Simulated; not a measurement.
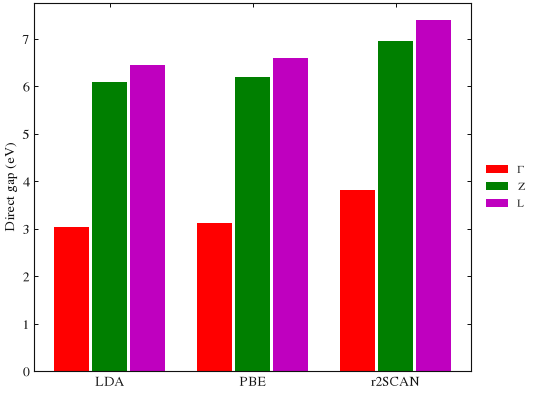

Direct gap at each named k point, by several methods on one cell of corundum-type Ga₂O₃, space group R-3c, 10 atoms in the primitive cell, relaxed with r2SCAN; a = 4.985 Å, c = 13.442 Å (hexagonal axes). All runs are without spin-orbit coupling and carry no moments. In reduced coordinates of the cell that was run, Z is (0.5, 0.5, 0.5) and L is (0.5, 0, 0). The cell is at 9 GPa in PBE. The smallest gap is indirect or lies off these points.

```
method  program  Γ (eV)  Z (eV)  L (eV)
   LDA  unnamed    3.04    6.09    6.44
   PBE  unnamed    3.11    6.20    6.60
r2SCAN  unnamed    3.81    6.95    7.39
```

What does HSE06 give? It was run as: HSE06, built-in PAW set, 4×4×4 k mesh, 420 eV cutoff, fixed occupations.

Exact exchange opens the gap over the semilocal values shown, the highest of which is 3.81 eV (r2SCAN) at Γ. HSE06 gives 4.87 eV at Γ, 8.11 eV at Z and 8.59 eV at L, which is +1.76 eV from PBE at Γ.

Does HSE06 open these direct gaps by one amount over PBE?

The shifts are +1.76 eV at Γ, +1.91 eV at Z and +1.99 eV at L, and at points that aren't plotted +2.02 eV (F), +2.03 eV (B) and +2.00 eV (Q): over the named points that both runs hold, a spread of 0.27 eV on a mean of 1.95 eV, so one shift describes them only roughly.

How do the methods rank at Γ?

From low to high: LDA 3.04, PBE 3.11, r2SCAN 3.81, HSE06 4.87 eV.

Settings. LDA: built-in PAW set, 6×6×6 k mesh, 420 eV cutoff, fixed occupations. PBE: built-in PAW set, 6×6×6 k mesh, 420 eV cutoff, Fermi-Dirac smearing of 0.02 eV. r2SCAN: built-in PAW set, 6×6×6 k mesh, 500 eV cutoff, fixed occupations.

These are four of the 6 methods that were run on this cell. The usual form of Ga2O3 is monoclinic (β). LDA, r2SCAN and HSE06: the PAW data sets were made with another functional. LDA, GGA and most meta-GGA functionals understate gaps. Over all k points computed the smallest gap is 2.78 eV in LDA, 2.85 eV in PBE, 3.55 eV in r2SCAN and 4.62 eV in HSE06, from the valence top at a point off the named ones to the conduction bottom at Γ. In reduced coordinates of the cell that was run, F is (0.5, 0.5, 0), B is (0.765, 0.5, 0.235) and Q is (0.632, 0.368, 0).

Wall time of the runs with 10 atoms in the input: LDA single point, 1.6 s on 4 threads; PBE band structure, 6.2 s on 2 threads; r2SCAN single point, 8.7 s on 2 threads; HSE06 single point, 1.7 min on one NVIDIA H100 GPU, with 2 threads. They ran on 2 to 4 threads of AMD EPYC 7R13 (Zen 3) or Intel Xeon 6975P-C (Granite Rapids), plus one NVIDIA H100 GPU for one of the runs. This isn't a like-for-like benchmark. The hosts were shared, and the program was a development build.
